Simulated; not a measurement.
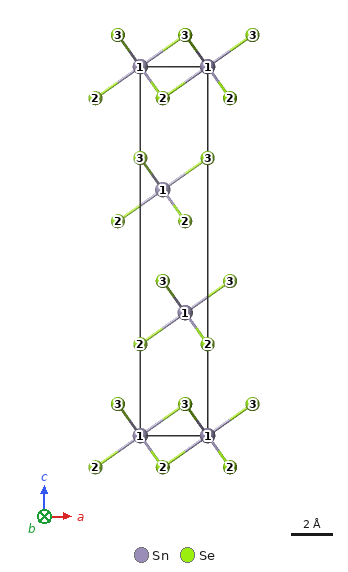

Starting structure of a crystal of SnSe2 (built on the CdCl2 (3R octahedral) bulk type). A ball-and-stick model of the conventional cell (3 times the calculation's cell), seen along the b axis. Lengths and directions refer to the drawn axes.

Level of theory: DFT, PBE-D3(BJ), plane waves, PAW.

Input
```yaml
crystal:
  lattice:
    - [1.92728293, 1.1127173184, 6.102513382]
    - [-1.92728293, 1.1127173184, 6.102513382]
    - [0.0, -2.2254346369, 6.102513382]
  atoms:
    - { symbol: Sn, position: [0.0, 0.0, 0.0] }
    - { symbol: Se, position: [0.2477807862, 0.2477807862, 0.2477807862] }
    - { symbol: Se, position: [0.7522192138, 0.7522192138, 0.7522192138] }
kpoints:
  mp_grid: { grid: [8, 8, 8] }
hamiltonian:
  xc: pbe
  dispersion: d3bj
scf:
  occupations: { method: fermi_dirac, width: 0.02 }
relax:
  f_tol: 0.005
  cell: {}
```

Launched with:
```bash
dft run input.yaml --threads 2 --pin off --max-ram 2211MiB --backend cpu --events-out ev --progress --plain --runs-dir out
```

Predict the outcome.

Answer. After 3 accepted moves (5 points after the start) the energy has fallen by 4.5 meV per cell of the calculation. Largest force component: 0.16 eV/Å at the start, 0.00086 eV/Å at the end. Pressure: 0.30 GPa at the start and 0.01 GPa at the end. The line search rejected the trial step at point 1 of the run, counted from 0. At 1 point the geometry stayed and the basis and grid were re-selected for the new cell (energy shift of less than 0.05 meV per cell of the calculation at most each time). The largest moves relative to the cell, 0.006 Å, are those of Se2 and Se3. Se2 goes along −c. Sn stays in place. The drawn cell changes as follows: a = b 3.855 → 3.835 Å (−0.5 %), c 18.308 → 18.533 Å (+1.2 %); the volume changes by +0.2 %. Among the contacts that change: Sn1–Se2 2.721 → 2.726 Å. The space group stays R-3m (No. 166). The run took 21 s on 2 threads of Intel(R) Xeon(R) Platinum 8259CL CPU @ 2.50GHz (Skylake/Cascade Lake) (shared host), peak memory 0.51 GiB.

The structure at the end:

```xyz
3
Lattice="1.9173 1.1070 6.1777 -1.9173 1.1070 6.1777 0.0000 -2.2139 6.1777" Properties=species:S:1:pos:R:3 pbc="T T T"
Sn    0.0000   -2.2139    6.1777
Se    0.0000    0.0000    4.5866
Se    0.0000    0.0000   13.9465
```

After the run, drawn alike:

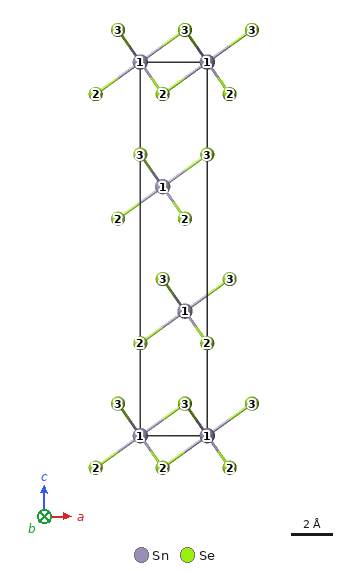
